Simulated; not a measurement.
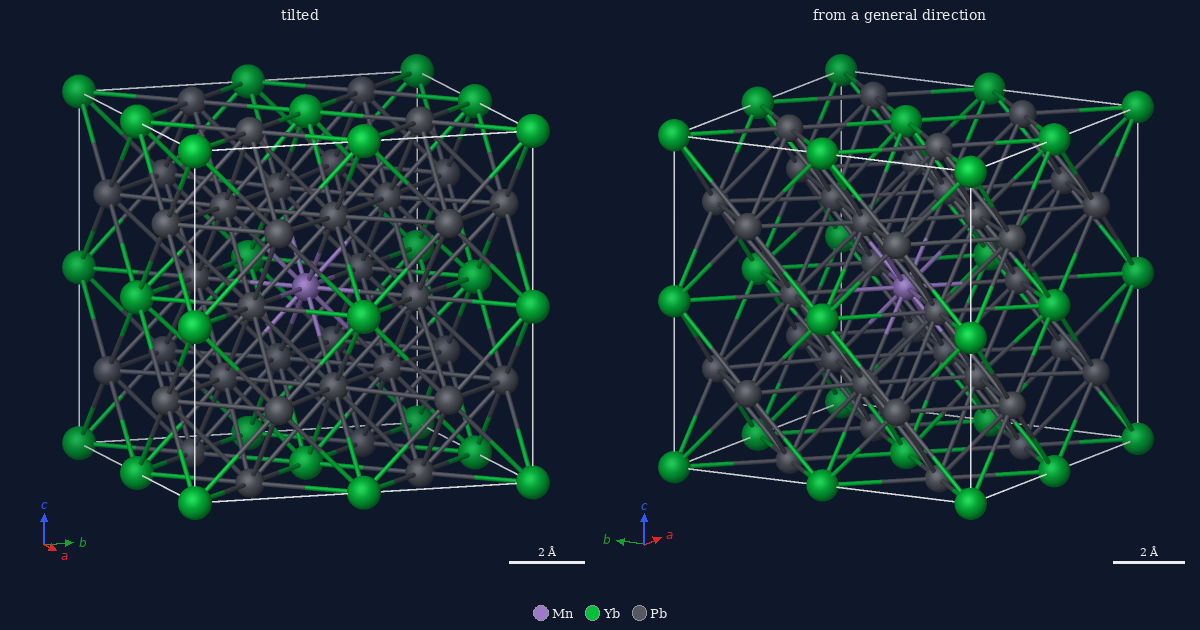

Ball-and-stick drawing of the structure, looking slightly off an axis and from a general direction. The box is the supercell; atoms on or close to its faces, edges and corners are drawn wherever they repeat. The host is YbPb$_{3}$, in a cell of 32 sites, and the cell is neutral.

Q: How does this supercell depart from the perfect host?

A: Manganese on an ytterbium site (a substitutional impurity). It is bonded to twelve Pb in a cuboctahedral arrangement at about 3.3 Å.

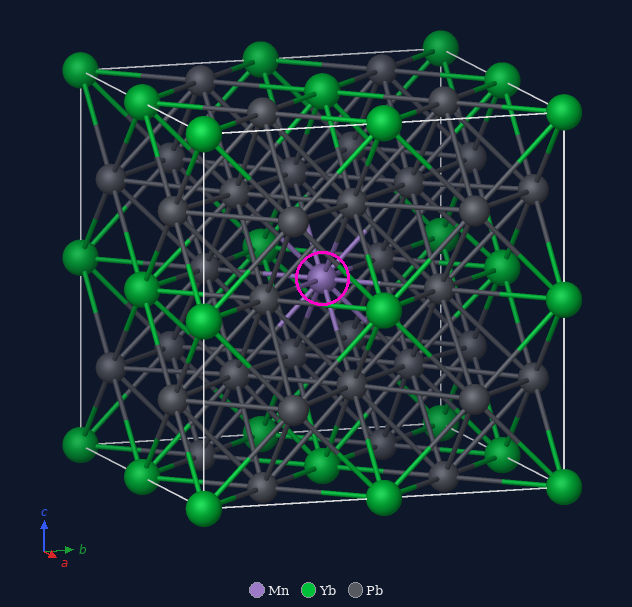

The same cell with a ring at the defect's site.

The atoms were relaxed in the host's cell with DFT PBEsol, scalar-relativistic, plane waves, PAW.

Run time: the PBEsol relaxation behind this (32 atoms in its input) took 58 s on 8 threads of Intel Xeon Platinum 8259CL (Skylake/Cascade Lake), with a peak memory of 2.7 GiB. The machine was shared with other jobs. The program was a development build.
